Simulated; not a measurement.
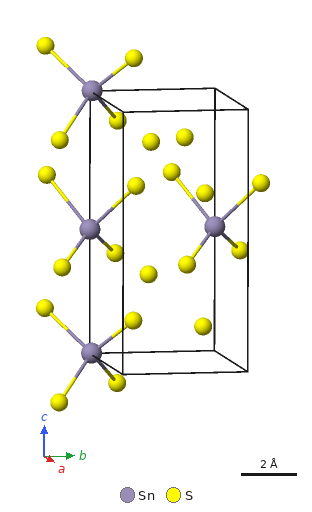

Starting structure of a crystal of SnS₄ (a generated structure, set up in P1) (coarse preliminary run). A ball-and-stick model of the cell of the calculation, seen slightly off an axis.

All numbers below come from an electronic-structure code, DFT PBE, scalar-relativistic, plane waves, PAW.

Input
```yaml
crystal:
  lattice:
    - [0.0215071681, 4.8935920225, 0.0155308359]
    - [-0.0447841956, 0.0155308359, 4.7193886137]
    - [9.7586747206, 0.0430143363, -0.0895683911]
  atoms:
    - { symbol: Sn, position: [0.0337725711, -0.0080521318, 0.4754913086] }
    - { symbol: Sn, position: [0.0278531166, 0.0087904361, 0.0032952894] }
    - { symbol: S, position: [0.2595378794, 0.2809241443, 0.1428917618] }
    - { symbol: S, position: [0.3087196075, 0.287859677, 0.6602998363] }
    - { symbol: S, position: [0.7399075765, 0.2742194167, 0.3582254357] }
    - { symbol: S, position: [0.6798377238, 0.3075122547, 0.8578720824] }
    - { symbol: S, position: [0.6862631984, 0.7258375258, 0.15024969] }
    - { symbol: S, position: [0.7022327291, 0.7349295622, 0.6591929444] }
    - { symbol: S, position: [0.2794926772, 0.7050424014, 0.353431024] }
    - { symbol: S, position: [0.2823829205, 0.6829367135, 0.8390506273] }
basis:
  ecutwfc: 420
kpoints:
  mp_grid: { grid: [4, 4, 2] }
hamiltonian:
  xc: pbe
scf:
  occupations: { method: gaussian, width: 0.2 }
  lower_state_search: "off"
output:
  forces: true
  stress: true
  eigenvalues: true
relax:
  adjacent_minimum: "off"
  f_tol: 0.025
  max_steps: 60
  cell: { stress_tol: 0.25 }
```

Command:
```bash
dft run input.yaml --threads 1 --pin off --max-ram 2560MiB --backend cpu --events-out ev --progress --plain --runs-dir out
```

**Where does the relaxation end?**

The largest move relative to the cell is that of S4, 1.04 Å along [1 1 −1]. By element the largest moves are S 1.04 Å, Sn 0.73 Å. The volume changes by +26.4 %, with a 4.894 → 5.604 Å (+14.5 %), b 4.720 → 4.953 Å (+4.9 %), c 9.759 → 10.262 Å (+5.2 %), α 91.1° → 90.0°, β 89.5° → 89.8°, γ 89.6° → 90.1°. Some distances before and after: S8–S10 2.706 → 4.387 Å, S4–S9 3.618 → 2.054 Å, S6–S7 3.440 → 2.054 Å, S8–S10 (another image) 3.361 → 2.089 Å. New near contacts form, among them: S3–S5 (3.29 → 2.09 Å), S4–S9 (3.62 → 2.05 Å), S6–S7 (3.44 → 2.05 Å), S8–S10 (3.36 → 2.09 Å). Among the angles between lasting bonds that change: S4–Sn1–S8 95.4° → 113.8°, S5–Sn1–S8 103.2° → 116.2°, S4–Sn1–S9 114.4° → 102.7°. The space group, which depends on the tolerance, stays P1 (No. 1). Over 19 accepted moves (20 points after the start) the energy falls by 8.360 eV per cell of the calculation. The largest force component goes from 3.7 to 0.014 eV/Å. The pressure goes from 3.21 to 0.08 GPa. At 1 point the geometry stayed and the basis and grid were re-selected for the new cell (energy shift of 22.6 meV per cell of the calculation at most each time). The run took 6.1 min on 1 thread of Arm Neoverse V2, on a shared host, peak memory 0.52 GiB.

History of the run:

| step | E − E(0), meV/atom | largest force component, eV/Å | pressure, GPa | volume, Å³/atom | note |
| --- | --- | --- | --- | --- | --- |
| 0 | 0.00 | 3.7111 | 3.21 | 22.535 |  |
| 1 | -120.36 | 0.7098 | 0.84 | 22.390 |  |
| 2 | -182.06 | 0.7553 | 0.46 | 22.347 |  |
| 3 | -275.67 | 1.2784 | 0.15 | 22.452 |  |
| 4 | -388.28 | 1.5848 | 0.11 | 22.675 |  |
| 5 | -521.15 | 1.2272 | 0.56 | 23.110 |  |
| 6 | -573.49 | 1.2155 | 3.00 | 23.383 |  |
| 7 | -619.18 | 0.6175 | 1.05 | 24.655 |  |
| 8 | -651.93 | 0.5221 | -0.11 | 25.526 |  |
| 9 | -680.66 | 1.1800 | 0.06 | 26.143 |  |
| 10 | -693.36 | 2.1982 | 1.19 | 26.771 |  |
| 11 | -737.63 | 1.1590 | 1.77 | 27.120 |  |
| 12 | -752.49 | 1.2028 | -0.02 | 27.666 |  |
| 13 | -794.99 | 0.4297 | 0.17 | 28.891 |  |
| 14 | -812.27 | 0.2531 | 0.04 | 29.178 |  |
| 15 | -820.89 | 0.2049 | -0.06 | 29.189 |  |
| 16 | -826.28 | 0.4217 | -0.38 | 29.100 |  |
| 17 | -832.09 | 0.1270 | 0.16 | 28.112 |  |
| 18 | -832.18 | 0.1639 | -0.11 | 28.570 |  |
| 19 | -833.70 | 0.0112 | 0.00 | 28.485 |  |
| 20 | -835.96 | 0.0142 | 0.08 | 28.485 | same geometry, new basis |

The structure at the end:

```xyz
10
Lattice="0.0066 5.6040 -0.0081 0.0010 -0.0058 4.9532 10.2623 0.0175 0.0052" Properties=species:S:1:pos:R:3 pbc="T T T"
Sn    5.1302    0.5748    4.9537
Sn    0.0070    5.0312   -0.0042
S     1.8249    0.7334    1.0447
S     5.9007    2.1501    1.8062
S     3.3164    4.8679    1.0289
S     9.4956    3.4747    1.8010
S     0.7841    3.4600    3.1420
S     6.9666    4.8817    3.9009
S     4.3512    2.1457    3.1538
S     8.4413    0.7503    3.9221
```

After the run, drawn alike:

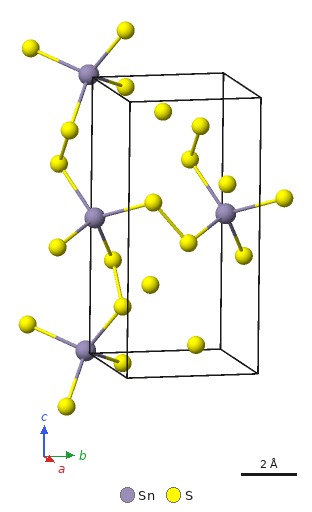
